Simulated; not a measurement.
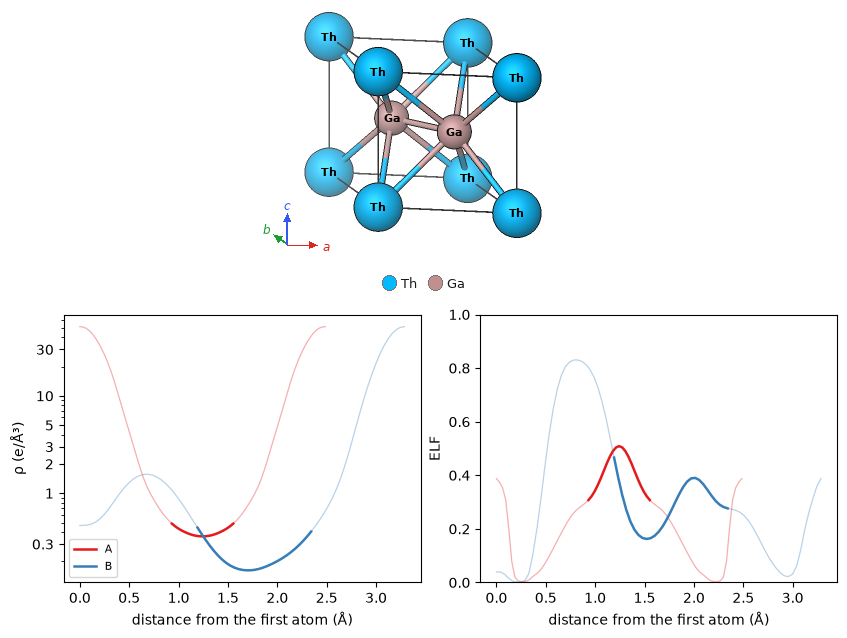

The picture shows: ThGa2. Valence charge density (pseudo) and ELF along straight lines between neighbouring atoms. Thin, pale parts lie inside the atomic spheres. The structure is drawn too.

Space group P6/mmm; started from the AlB2 prototype; changed on purpose from its base cell (volume × 1.040); computed pressure about −4 GPa in this cell.

Theory: DFT HSE06, scalar-relativistic, plane waves, PAW.

In a PAW calculation such maps are meaningful between the atoms, not at the nuclei.

Which curve belongs to which contact (Ga–Ga and Th–Ga)? The first atom named is at distance zero.

Answer. Curve A: Ga–Ga (2.49 Å): ρ at the midpoint is about 0.36 e/Å³; the ELF reaches about 0.50 near the midpoint. Curve B: Th–Ga (3.29 Å): ρ is about 0.16 e/Å³ halfway; the ELF is about 0.20 at the midpoint; no shared electron pair shows on this line.

Cost: the HSE06 fixed-volume relaxation behind this (3 atoms in its input) took 43 s of wall time on 4 threads of Intel Xeon 6975P-C (Granite Rapids), with a peak memory of 2.8 GiB. The host was shared with other jobs. The program was a development build.
